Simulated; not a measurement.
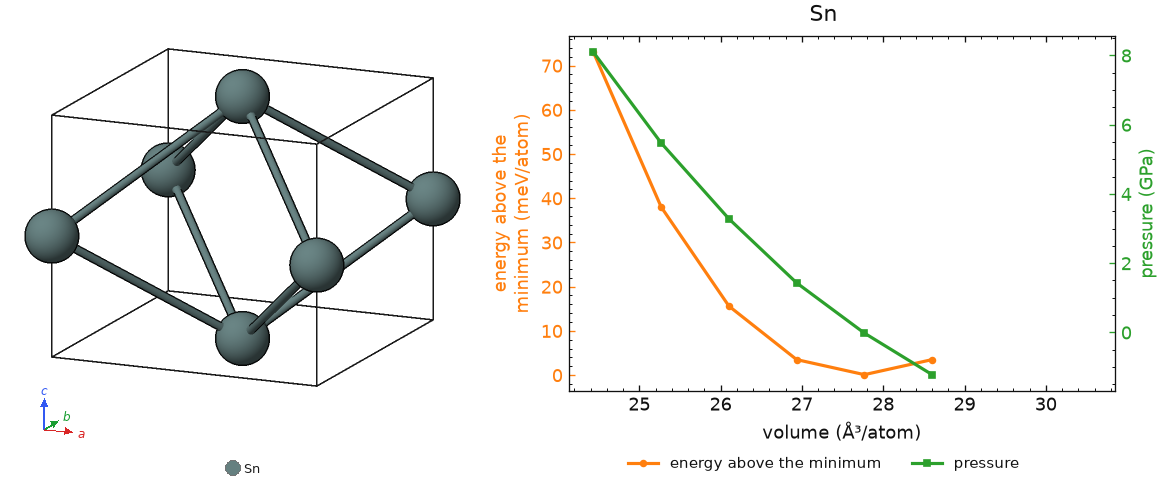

The picture above shows the energy above the minimum and pressure against volume for Sn, space group I4/mmm (No. 139). The conventional cell is drawn beside the plot.

Cell as given: a = 4.007 Å, b = 3.320 Å, c = 3.319 Å, α = 74.24°, β = 52.88°, γ = 52.87°; 1 atom.

Computed with an electronic-structure code: third-order Birch-Murnaghan fit to density functional energies at scaled volumes of the given relaxed cell, shape and atoms relaxed at each volume (as far as symmetry leaves them free); energies count from the fitted minimum; plane waves with PAW datasets, Γ-centred k mesh. Level: PBE, no spin polarisation.

```tsv
setting	value
wave cutoff	420 eV
k mesh	20×20×20
occupations	Gaussian
smearing width	0.1 eV
```

The points at volume 29.434 Å³/atom and 30.545 Å³/atom are left out of the plot. What values does the calculation give there?

```json
{"volume (Å³/atom)": "29.434", "energy above the minimum (meV/atom)": "12.8", "pressure (GPa)": "-2.29"}
{"volume (Å³/atom)": "30.545", "energy above the minimum (meV/atom)": "32.7", "pressure (GPa)": "-3.40"}
```

Caveats: structure snapped to symmetry.

Wall-clock times, where recorded: PBE fixed-volume relaxation (7 runs), 74 s to 3.8 min each; PBE cell relaxation, 5 min. They ran on one thread of Intel Xeon at 2.5 GHz (Skylake/Cascade Lake). Each time covers all that its run computed. The hosts were shared with other jobs. The program was a development build.
